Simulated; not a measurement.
```cif
data_structure
_symmetry_space_group_name_H-M 'P 1'
_symmetry_Int_Tables_number 1
_cell_length_a 8.1866
_cell_length_b 8.1866
_cell_length_c 8.1866
_cell_angle_alpha 60.000
_cell_angle_beta 60.000
_cell_angle_gamma 60.000
_cell_volume 387.97
loop_
_atom_site_label
_atom_site_type_symbol
_atom_site_fract_x
_atom_site_fract_y
_atom_site_fract_z
_atom_site_occupancy
Eu1 Eu 0.02398 0.02366 0.47671 1
Eu2 Eu 0.00660 0.48554 0.49411 1
Eu3 Eu 0.48551 0.00659 0.49390 1
Eu4 Eu 0.49533 0.49487 0.50544 1
Eu5 Eu 0.99522 0.99490 0.00527 1
Eu6 Eu 0.00714 0.48494 0.01549 1
Eu7 Eu 0.48493 0.00711 0.01578 1
Eu8 Eu 0.49177 0.49154 0.00895 1
F1 F 0.37713 0.37705 0.38583 1
F2 F 0.38232 0.84940 0.38483 1
F3 F 0.84985 0.38206 0.38469 1
F4 F 0.86470 0.86470 0.40792 1
F5 F 0.37722 0.37706 0.86103 1
F6 F 0.38470 0.86864 0.87397 1
F7 F 0.86887 0.38412 0.87413 1
F8 F 0.86480 0.86487 0.86433 1
F9 F 0.11585 0.11568 0.11845 1
F10 F 0.11492 0.63921 0.12366 1
F11 F 0.63953 0.11470 0.12365 1
F12 F 0.62700 0.62680 0.11548 1
F13 F 0.11612 0.11597 0.65068 1
F14 F 0.09286 0.63660 0.63623 1
F15 F 0.63663 0.09282 0.63622 1
F16 F 0.62645 0.62626 0.63194 1
Li1 Li 0.78905 0.79031 0.71260 1
```

Built by placing these elements on a known structure type; Hubbard U of 4 eV on Eu f only; spin-polarised.

These are results of DFT PBEsol+U, scalar-relativistic, plane waves, PAW, not measurements.

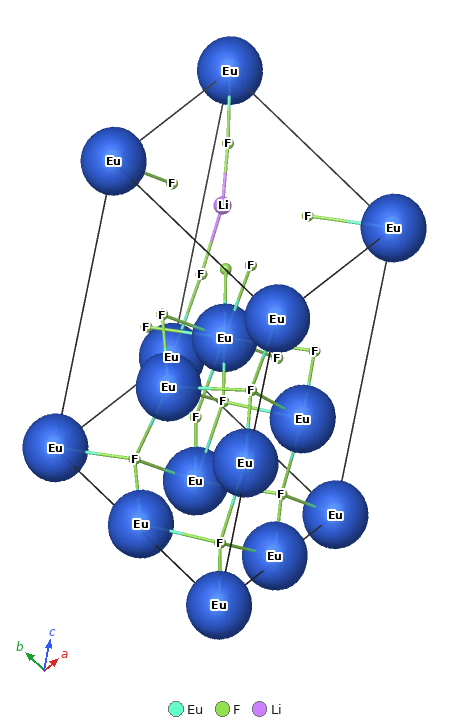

LiEu$_{8}$F$_{16}$ (cell with a defect). Isosurface of the spin density at +0.2 e/Å³ (blue), seen at an oblique angle. Sticks mark near contacts.

In a PAW calculation such maps are meaningful between the atoms, not at the nuclei.

Describe the spin distribution.

Answer. The largest spin moments sit on Eu: +6.7 μB (×8) in one cell of 25 atoms: parallel moments (a ferromagnetic arrangement) in this solution. The cell of the calculation (25 atoms) carries 57.0 μB of net spin moment.

Cost: the PBEsol+U relaxation behind this (25 atoms in its input) took 95 s (wall time) on 8 threads of Intel Xeon 6975P-C (Granite Rapids), with a peak memory of 3.1 GiB. Command: `dft run input.yaml --threads 8 --pin off --max-ram 14336MiB --backend cpu --events-out ev --progress --plain --runs-dir out`. The host was shared, and the program was a development build.
